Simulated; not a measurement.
## Band-structure calculation, with input and output: MgS

The run: band-structure calculation of MgS (Fm-3m, 2 atoms in the cell). Method and program: DFT, r2SCAN, plane waves, PAW, no spin polarisation.

The structure was built on a prototype by a generator. The geometry comes from this level: r2SCAN (a point of a series of strains). It belongs to a series of runs on one base structure; here: hydrostatic strain +5.0%.

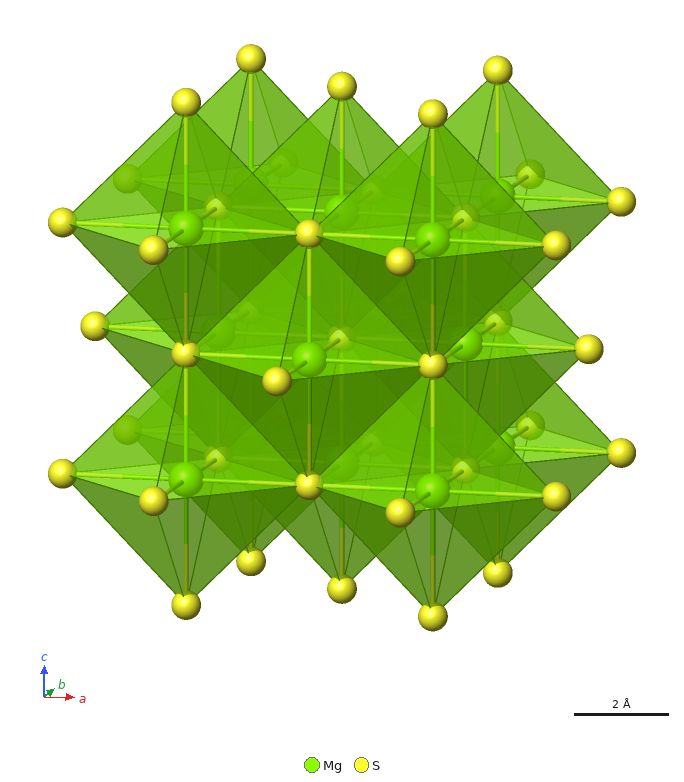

**Figure 1.** The input geometry (polyhedral view of the cell 4 times as large as that of the calculation, set on its symmetry axes, seen slightly off an axis; polyhedra are completed across the faces of the cell).

The input:
```yaml
crystal:
  lattice:
    - [0.0, 2.7315938339, 2.7315938339]
    - [2.7315938339, 0.0, 2.7315938339]
    - [2.7315938339, 2.7315938339, 0.0]
  atoms:
    - { symbol: Mg, position: [0.0, 0.0, 0.0] }
    - { symbol: S, position: [0.5, 0.5, 0.5] }
kpoints:
  mp_grid: { grid: [8, 8, 8] }
  band_path:
    path:
      - [0.0, 0.0, 0.0]
      - [0.5, 0.0, 0.5]
      - [0.625, 0.25, 0.625]
      - [0.375, 0.375, 0.75]
      - [0.5, 0.5, 0.5]
      - [0.5, 0.25, 0.75]
      - [0.0, 0.5, 0.5]
    npoints: 1
hamiltonian:
  xc: r2scan
scf:
  occupations: { method: fixed }
  n_extra_bands: 4
output:
  forces: true
  stress: true
  eigenvalues: true
  write_density: true
  write_potential: true
  elf: true
  volumetric_format: npy
```

Run on 4 threads of Arm Neoverse V1, 24 GiB of memory available, shared host.

Launch command:
```bash
dft run input.yaml --threads 4 --pin off --max-ram 4608MiB --backend cpu --events-out ev --progress --plain --runs-dir out
```

Output:
```
scf.n_extra_bands = 4 over 8 filled bands (N_el = 16.0): the run solves 12 bands
Engine: dft, aarch64-unknown-linux-gnu
Pseudopotentials: kind: paw
Pseudopotential: Mg, paw, valence charge 10, recommended cutoff 500 eV (meta_gga), Mg.paw
Pseudopotential: S, paw, valence charge 6, recommended cutoff 500 eV (meta_gga), S.paw
Functional definition: r2SCAN
  parameter k0 = 0.174
  parameter k1 = 0.065
  parameter a1 = 4.9479
  exchange = r2scan_x(k0 = k0, k1 = k1, a1 = a1)
  correlation = r2scan_c
Crystal: 2 atoms, lattice volume = 40.764 Å³
Basis set: ecut = 500 eV, 1037 PW (Γ), exchange–correlation on 120×120×120 points (64 copies of the dense FFT grid, shifted against one another)
Bands: 12, of which v1, the nominal top of the filled ones, is band 8 counted from 1 (7 counted from 0)
Symmetry: 48 space group operations
Space group: Fm-3m (ITA 225), of the structure as read, at distance tolerance 3.4e-5 Å
k-points: 29 of 512
Non-local potential: Mg, projectors of the file, l = 0: 3, l = 1: 2, l = 2: 1
Non-local potential: S, projectors of the file, l = 0: 2, l = 1: 2, l = 2: 2
PAW form: soft (Blöchl's): semilocal exchange-correlation on the pseudo side does not see the compensation charge
PAW frozen core: Mg, regenerated for the run's functional (the file was generated under x = pbe(κ = 0.804, μ = 0.2195149727645171), c = pbe(β = 0.06672455060314922))
PAW frozen core: S, regenerated for the run's functional (the file was generated under x = pbe(κ = 0.804, μ = 0.2195149727645171), c = pbe(β = 0.06672455060314922))
PAW one-centre angular grid: Mg, 302 points (default); XC on 224 Gauss nodes
PAW one-centre angular grid: S, 302 points (default); XC on 160 Gauss nodes
Initial density: superposition of atomic densities (neutral atoms: chi_scale 0, normalization atom), corrected by the library's trained network
Initial wavefunctions: pseudopotential atomic-orbital guess
Functional: x = r2scan, c = r2scan; τ floored in thin density (d = 2e-4 eV/Å³)
SCF iter   1: F=—  HF=-2835.377925 eV  |F-HF|=—  |Δ(HF+E_count)|=         —  Δρ=6.77e-3  dr2=8.27e-3  dr2_τ=4.27e-3  ethr=1.77e-3  ⟨swp⟩=5.0  Hψ=1936  notcnv=0  defer=47
preconditioner: auto → none  [insulator: Δε(μ)=3.097 eV  Ē_g=11.772 eV  n_scr=14 (ndim 8)  ℏωp=16.4 eV  f_vac=0.000  ε∞_Penn≈3.0]
SCF iter   2: F=—  HF=-2835.405793 eV  |F-HF|=—  |Δ(HF+E_count)|=   2.79e-2  Δρ=2.76e-3  dr2=2.12e-3  dr2_τ=4.70e-5  ethr=5.17e-5  ⟨swp⟩=2.0  Hψ=879  notcnv=0  defer=49
SCF iter   3: F=—  HF=-2835.406024 eV  |F-HF|=—  |Δ(HF+E_count)|=   2.31e-4  Δρ=6.04e-4  dr2=1.35e-4  dr2_τ=7.70e-6  ethr=1.33e-5  ⟨swp⟩=2.8  Hψ=615  notcnv=0  defer=53
SCF iter   4: F=—  HF=-2835.405992 eV  |F-HF|=—  |Δ(HF+E_count)|=   3.24e-5  Δρ=9.74e-5  dr2=4.09e-6  dr2_τ=1.05e-6  ethr=8.43e-7  ⟨swp⟩=2.0  Hψ=498  notcnv=0  defer=50
SCF iter   5: F=—  HF=-2835.405990 eV  |F-HF|=—  |Δ(HF+E_count)|=   1.48e-6  Δρ=1.13e-5  dr2=1.89e-8  dr2_τ=4.19e-9  ethr=2.56e-8  ⟨swp⟩=2.1  Hψ=471  notcnv=0
SCF iter   6: F=-2835.405990 eV  HF=-2835.405990 eV  |F-HF|=1.57e-9  |Δ(HF+E_count)|=   6.18e-8  Δρ=2.08e-6  dr2=2.44e-9  dr2_τ=1.71e-10  ethr=1.18e-10  ⟨swp⟩=7.4  Hψ=2359  notcnv=0
SCF 1 converged in 6 iterations: F = -2835.405990 eV  dr2 = 2.44e-9
  greatest PAW one-centre occupation: 1.000 electrons in one spin orbital (limit 2), on the Mg atom at site 0 (counted from 0), in its partial waves of l = 0
NSCF: frozen V_eff on 7 k-points
SCF converged after 6 iterations
Free energy (F): -2835.405990 eV
Harris-Foulkes:  -2835.405990 eV  (|F-HF|=1.57e-9)
Internal energy: -2835.405990 eV  (E = F + TS)
E sigma→0 (E₀):  -2835.405990 eV
Fermi energy:    4.602177 eV
--- Per-component energies (eV) ---
  E_band       = -374.276849
  E_kinetic    = 181.374404
  E_local      = -1738.807565  (includes V_loc(G=0)·N_el)
  E_nonlocal   = 123.412952
  E_hartree    = 618.529693
  E_xc         = -119.075981
  E_vxc        = -134.098376  (∫ρ·V_xc dr)
  E_paw        = -906.614944  (= ΣΔE_a)
  E_vpaw       = -50.243125  (= ΣTr[D̂ρ^β])
  E_aug_tail   = -0.000000  (compensation charges beyond the density's cutoff)
  E_vtau       = 7.025620  (kinetic-family band-sum trace: ∫τ·v_τ [+ j·A + Jᵃ·Aᵃ] dr)
  E_ewald      = -994.088575
  E_core_change = -0.135975  (= ΣΔE_core)
  E_smearing   = -0.000000  (= −TS)
  E_closure    = 0.000000  (closes the sum)
  Σ components = -2835.405990   (vs F -2835.405990, Δ=0.00e0)
--- Forces (eV/Å), atoms counted from 1 ---
  atom   1  Mg    -0.00000000     0.00000000    -0.00000000
  atom   2  S      0.00000000    -0.00000000     0.00000000
  max |Σ_I F_I| component: 6.34e-30 eV/Å
--- Stress (GPa, compression-positive) ---
       -8.685270       0.000000      -0.000000
        0.000000      -8.685270      -0.000000
       -0.000000      -0.000000      -8.685270
  P = ⅓ Tr σ = -8.6853 GPa (-86.853 kbar)
--- Band table (eV; the first three rows and the last of 29) ---
  k-point 0: bands = ["-73.3386", "-38.4324", "-38.4324", "-38.4324", "-7.8154", "4.6022", "4.6022", "4.6022", "8.1212", "13.1418", "13.1418", "13.1418"]
  k-point 1: bands = ["-73.3385", "-38.4328", "-38.4324", "-38.4324", "-7.6938", "3.6898", "4.5239", "4.5239", "8.9092", "12.7682", "13.3319", "13.3319"]
  k-point 2: bands = ["-73.3385", "-38.4339", "-38.4326", "-38.4326", "-7.3722", "2.1618", "4.3497", "4.3497", "9.6918", "12.8126", "12.8126", "12.9369"]
  k-point 28: bands = ["-73.3384", "-38.4343", "-38.4343", "-38.4336", "-6.5132", "1.9080", "1.9080", "2.6393", "9.9320", "12.8166", "12.9400", "12.9400"]
```

File bands.tsv:
```
# k_distance	band_0	band_1	band_2	band_3	band_4	band_5	band_6	band_7	band_8	band_9	band_10	band_11
# fermi_ev = 4.602177
# lock_threshold_ev = 1e-6
# [0, 0, 0] at k_distance = 0.000000
# [0.5, 0, 0.5] at k_distance = 1.150095
# [0.625, 0.25, 0.625] at k_distance = 1.556715
# [0.375, 0.375, 0.75] at k_distance = 2.261002
# [0.5, 0.5, 0.5] at k_distance = 2.965288
# [0.5, 0.25, 0.75] at k_distance = 3.778528
# [0, 0.5, 0.5] at k_distance = 5.064374
# levels_relative_to = fermi_ev
# free_energy_ev = -2835.405990
# largest_residual_norms_ev = 4.666e-4 9.847e-4 1.172e-3 1.124e-3 9.004e-4 8.041e-4 1.693e-3 1.989e-3 5.468e-4 1.313e-3 1.505e-3 1.715e-3
0.000000	-77.940749	-43.034534	-43.034534	-43.034534	-12.417580	0.000000	0.000000	0.000000	3.519022	8.539633	8.539633	8.539633
1.150095	-77.940589	-43.037266	-43.035699	-43.035699	-11.144964	-3.546763	-1.418048	-1.418048	3.135736	5.283350	11.689833	12.885845
1.556715	-77.940596	-43.036816	-43.036331	-43.035443	-11.148112	-3.101172	-2.673452	-1.131840	4.299987	7.107375	9.784216	10.100164
2.261002	-77.940596	-43.036816	-43.036331	-43.035443	-11.148112	-3.101172	-2.673452	-1.131840	4.299987	7.107375	9.784216	10.100164
2.965288	-77.940636	-43.037610	-43.034945	-43.034945	-11.422206	-4.138950	-0.470006	-0.470006	4.971887	7.294130	7.294130	9.647864
3.778528	-77.940589	-43.036482	-43.036482	-43.035732	-11.115372	-2.694136	-2.694136	-1.962917	5.329804	8.214376	8.337819	8.337819
5.064374	-77.940589	-43.037266	-43.035699	-43.035699	-11.144964	-3.546763	-1.418048	-1.418048	3.135736	5.283350	11.689833	12.885845
```

File v_z.tsv:
```
# z_ang	v_es[eV]	v_tot[eV]
# format = dft-planar-average/11
# xc	r2scan
# density_cutoff_ev	2000
# datasets	Mg=:simpson_from_first_knot:soft:shift=0	S=:simpson_from_first_knot:soft:shift=0
# lattice	0.000000000	2.731593834	2.731593834
# lattice	2.731593834	0.000000000	2.731593834
# lattice	2.731593834	2.731593834	0.000000000
# sites	2
# site	12	0.000000000	0.000000000	0.000000000
# site	16	2.731593834	2.731593834	2.731593834
0.000000	-9.474861e-1	-8.743437e0
0.128769	-6.775660e-1	-8.595840e0
0.257537	8.384934e-2	-8.073144e0
0.386306	1.194371e0	-7.123328e0
0.515074	2.440941e0	-5.967661e0
0.643843	3.581382e0	-4.921888e0
0.772611	4.404942e0	-4.236257e0
0.901380	4.750631e0	-4.193701e0
1.030149	4.572780e0	-4.789849e0
1.158917	4.003856e0	-5.734471e0
1.287686	3.285360e0	-6.821486e0
1.416454	2.643088e0	-7.781683e0
1.545223	2.194588e0	-8.458050e0
1.673991	1.941112e0	-8.959147e0
1.802760	1.822064e0	-9.254903e0
1.931529	1.787866e0	-9.325965e0
2.060297	1.822064e0	-9.254903e0
2.189066	1.941112e0	-8.959147e0
2.317834	2.194588e0	-8.458050e0
2.446603	2.643088e0	-7.781683e0
2.575371	3.285360e0	-6.821486e0
2.704140	4.003856e0	-5.734471e0
2.832909	4.572780e0	-4.789849e0
2.961677	4.750631e0	-4.193701e0
3.090446	4.404942e0	-4.236257e0
3.219214	3.581382e0	-4.921888e0
3.347983	2.440941e0	-5.967661e0
3.476751	1.194371e0	-7.123328e0
3.605520	8.384934e-2	-8.073144e0
3.734288	-6.775660e-1	-8.595840e0
```

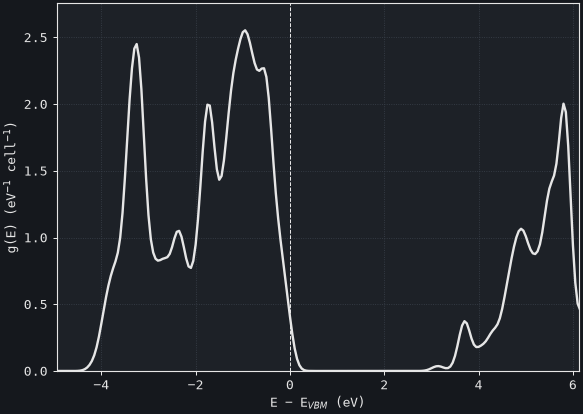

**Figure 2.** Density of states (the curve is built from the levels of the k mesh with Gaussians 0.3 eV wide, which also blur the band edges), with energies from the valence-band top. There is a gap of 3.14 eV on the k-point mesh. Small ripples come from the finite k-point mesh.

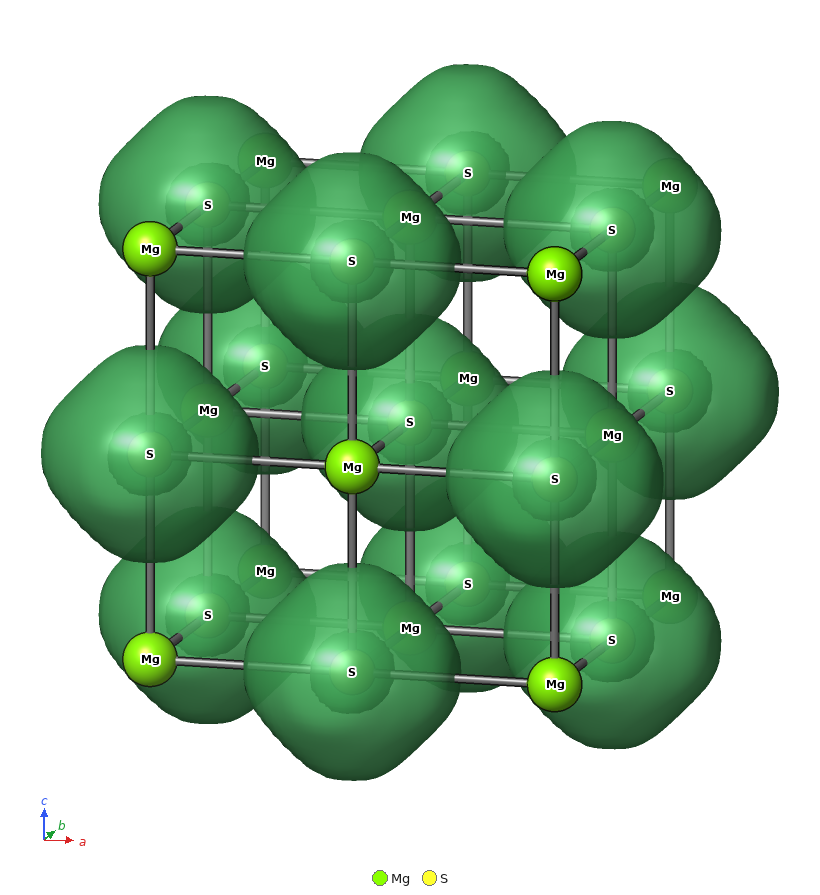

**Figure 3.** Isosurface of the ELF at 0.7 (green), seen slightly off an axis. Core shells and regions of very low density are left out. Sticks mark near contacts. The outline is the cell set on symmetry axes. Values along some short contacts: The plotted fields are those of the smooth pseudo-waves, so they aren't physical inside the PAW spheres.

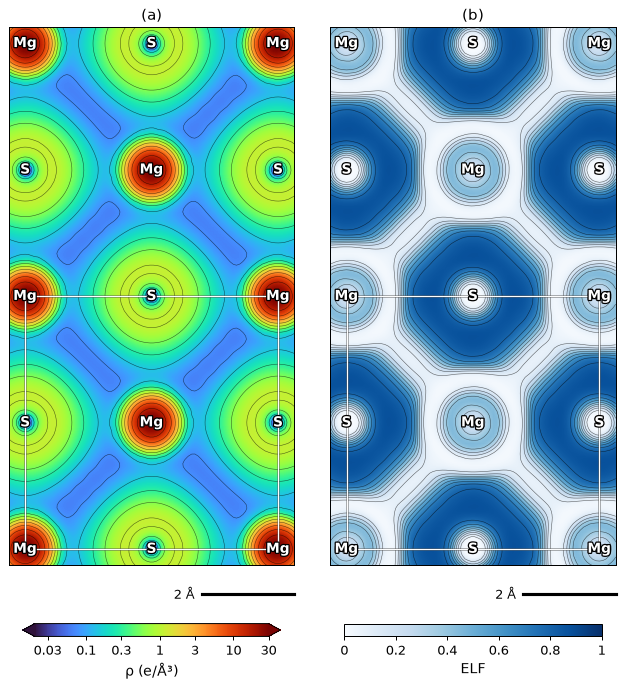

**Figure 4.** (a) valence pseudo-density; (b) ELF on the (100) plane of the conventional cell. Atoms in the plane: Mg and S. Mg–S (2.73 Å): ρ at the midpoint is about 0.22 e/Å³; the ELF is about 0.75 at the midpoint, as expected for two separate closed shells. Away from the nuclei the density in this plane falls to 0.07 e/Å³ at its lowest.

Summary:

| quantity | value |
| --- | --- |
| outcome | converged |
| space group (tolerance 0.01 Å) | Fm-3m (225) |
| electrons treated | 16 |
| free energy | −2835.4060 eV |
| Fermi energy | 4.602 eV |
| gap on the k-point mesh | 3.14 eV |
| pressure | −8.69 GPa |
| largest force (length of the vector) | under 0.001 eV/Å |
| wall time | 1.4 s (CPU time 3.6 s) |
| peak memory | 0.41 GiB |

The cell is under a tension of 8.7 GPa at this level, so it is not at its volume of zero pressure.
